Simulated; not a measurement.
System: NbO, space group Pm-3m (No. 221), 2 atoms in the cell, CsCl type.

```cif
data_structure
_symmetry_space_group_name_H-M 'P 1'
_symmetry_Int_Tables_number 1
_cell_length_a 2.7756
_cell_length_b 2.7756
_cell_length_c 2.7756
_cell_angle_alpha 90.000
_cell_angle_beta 90.000
_cell_angle_gamma 90.000
_cell_volume 21.38
loop_
_atom_site_label
_atom_site_type_symbol
_atom_site_fract_x
_atom_site_fract_y
_atom_site_fract_z
_atom_site_occupancy
Nb1 Nb 0.00000 0.00000 0.00000 1
O1 O 0.50000 0.50000 0.50000 1
```

Computed with an electronic-structure code: DFT PBEsol, scalar-relativistic, plane waves, PAW, spin-polarised, 12×12×12 k mesh.

What will the band structure and density of states look like? The path is Γ–X–M–Γ–R–X|R–M.

A metal: bands cross the Fermi level along this path. Bands cross the Fermi level on every line of the path. At Γ the nearest levels lie 4.72 eV below and 0.23 eV above the Fermi level. The density of states at the Fermi level is about 1.4 per eV and cell (mean within 0.25 eV), or 0.72 per atom.

The structure was built from a prototype or by substitution, so it need not be a known phase. Some starting moments didn't survive the run.

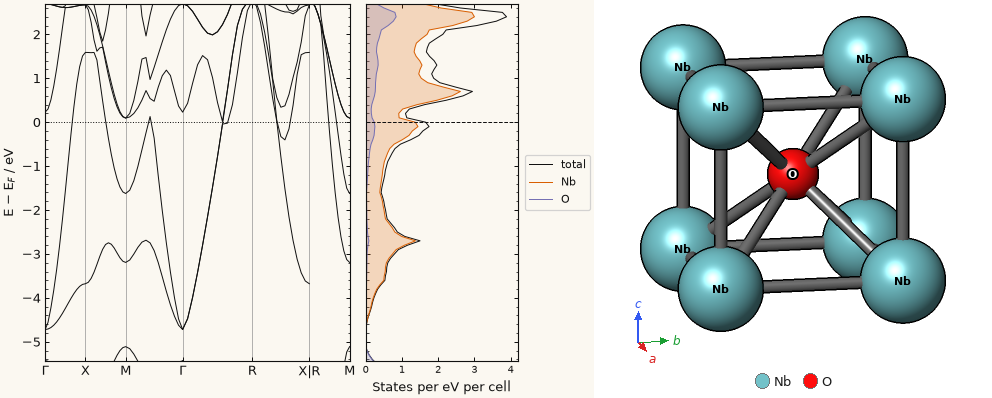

Band structure and density of states, beside the structure. Energies are counted from the Fermi level. The partial curves are projected on Löwdin-orthogonalised atomic shells.

Timing: the run behind this (2 atoms in its input, 2 SCF iterations) took 12 s of wall time on 4 threads of Intel Xeon at 2.5 GHz (Skylake/Cascade Lake), with a peak memory of 0.37 GiB. Command: `dft run input.yaml --threads 4 --pin off --max-ram 4096MiB --backend cpu --events-out ev --progress --plain --runs-dir out`. The host was shared with other jobs. The program was a development build.
